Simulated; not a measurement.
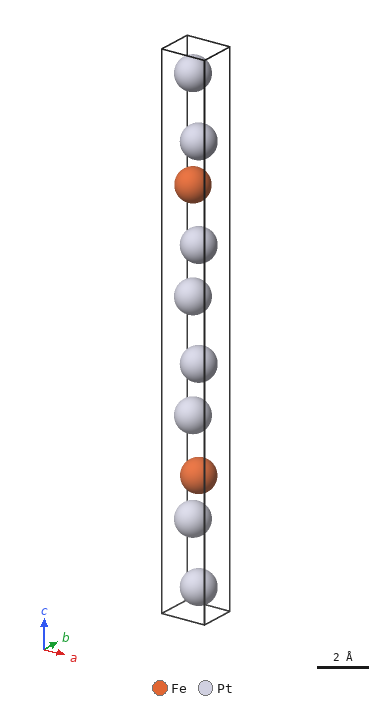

Structure drawing (spheres-only), viewed slightly off an axis. Lines trace the edges of the conventional unit cell. Cell: a = 2.75 Å, b = 2.75 Å, c = 23.07 Å, α = 90.00°, β = 90.00°, γ = 120.00°.

Origin of the cell: a structure type filled with these elements by a generator (whether the compound takes this form wasn't checked). Earlier steps of the study may have refined or changed the cell and positions. A calculation with the program used it as input.

### Caption:

It has the composition FePt4. The lattice is primitive hexagonal and the space group P6_3/mmc (No. 194). Counting shared atoms by their share gives 2 Fe, 8 Pt, or 10 atoms. Fe is linked to six Fe and six Pt in an anticuboctahedral arrangement (about 2.8 Å to Fe, 2.6 Å to Pt). Pt takes two kinds of site: 4f with twelve Pt in an anticuboctahedral arrangement at about 2.8 to 2.9 Å; 4f with nine Pt and three Fe in a distorted anticuboctahedral arrangement (about 2.8 to 2.9 Å to Pt, 2.6 Å to Fe).

All computed values are from DFT PBE, scalar-relativistic, plane waves, PAW. Settings: a kinetic-energy cutoff of 420 eV, k-grid 18×18×2, Gaussian smearing of 0.1 eV, collinear spins.

### Which atoms carry magnetic moments in this run, and how do they order?

The state reached is ferromagnetic. Sizes: Fe 3.0 μB and Pt 0.3 μB; net moment 7.4 μB in the run's cell of 10 atoms.

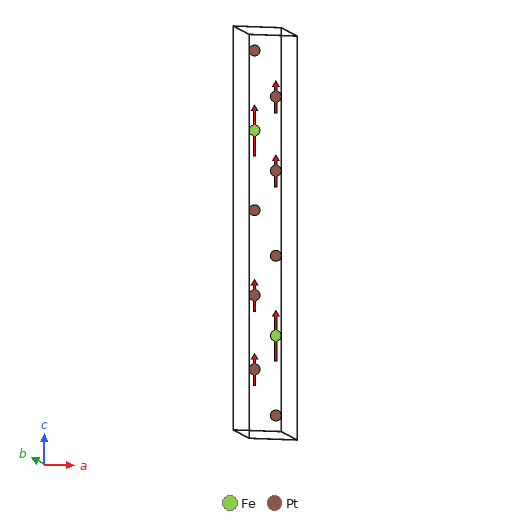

Site moments above 0.25 μB as arrows, small induced ones on non-metal atoms left out (red along the largest or up, blue against, purple across). The run's cell of 10 atoms is drawn.

### Is it conducting or gapped at this level?

No gap: in this calculation bands cross the Fermi level.

### Give the Bader charge of each element.

Fe +0.60 e; Pt -0.27 to -0.03 e.

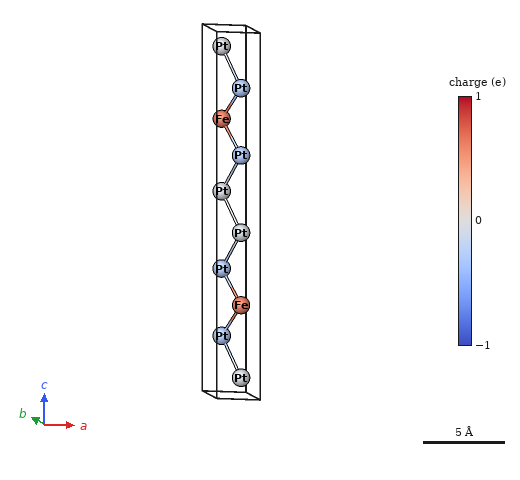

The atoms coloured by those charges. The run's cell of 10 atoms is drawn.

### Is this an equilibrium geometry for the method given?

Yes. All forces vanish to within 0.01 eV/Å. The pressure is 0.0 GPa, close to zero.

The run behind this (10 atoms in its input, 2 SCF iterations) needed 4.9 min of wall time on 4 threads of AMD EPYC (Zen 3), with a peak memory of 2.1 GiB. Command: `dft run input.yaml --threads 4 --pin off --max-ram 8192MiB --backend cpu --events-out ev --progress --plain --runs-dir out`. The host was shared with other jobs. The program was a development build.
